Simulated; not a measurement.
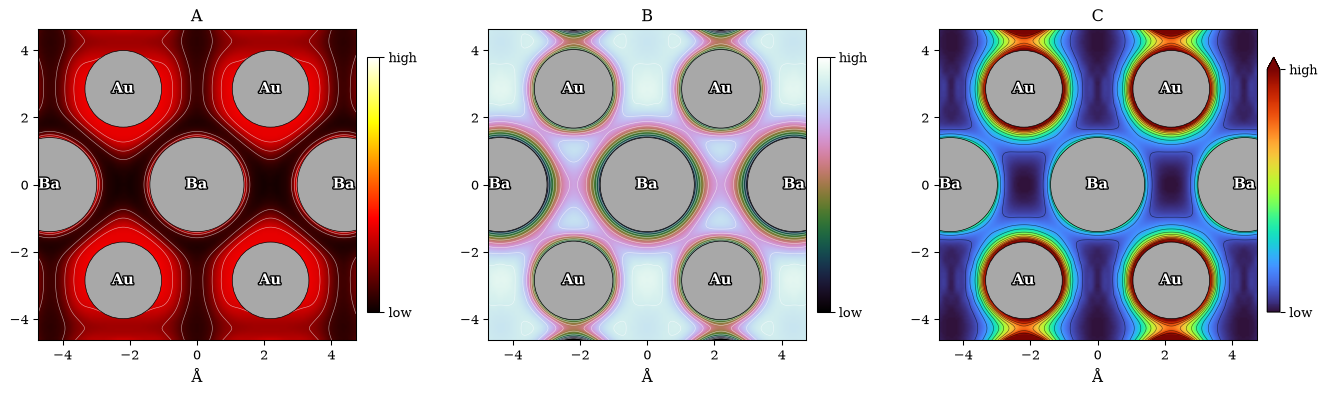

BaAu2: 3 fields on the (110) plane of the conventional cell, with unlabelled colour scales. Grey discs cover the atomic cores.

Space group P6/mmm; a generated structure, not necessarily the stable one; changed on purpose from its base cell (volume × 1.06, shape and atoms relaxed); computed pressure about −2 GPa in this cell.

Theory: DFT PBE, scalar-relativistic, plane waves, PAW.

Q: Which field does each panel show? The fields are: electron localisation function, electrostatic potential energy of an electron and valence pseudo-density.

A: Panel A: electron localisation function. Panel B: electrostatic potential energy of an electron (low next to the atoms, rising into the space between them). Panel C: valence pseudo-density. From the grid: Ba–Au (3.60 Å): ρ at the midpoint is about 0.09 e/Å³; the ELF is about 0.10 at the midpoint; no shared electron pair shows on this line.

Cost: the PBE fixed-volume relaxation behind this (3 atoms in its input) needed 53 s (wall time) on one thread of Intel Xeon Platinum 8375C (Ice Lake), with a peak memory of 0.55 GiB. The host was shared, so the time is rough. The program was a development build.
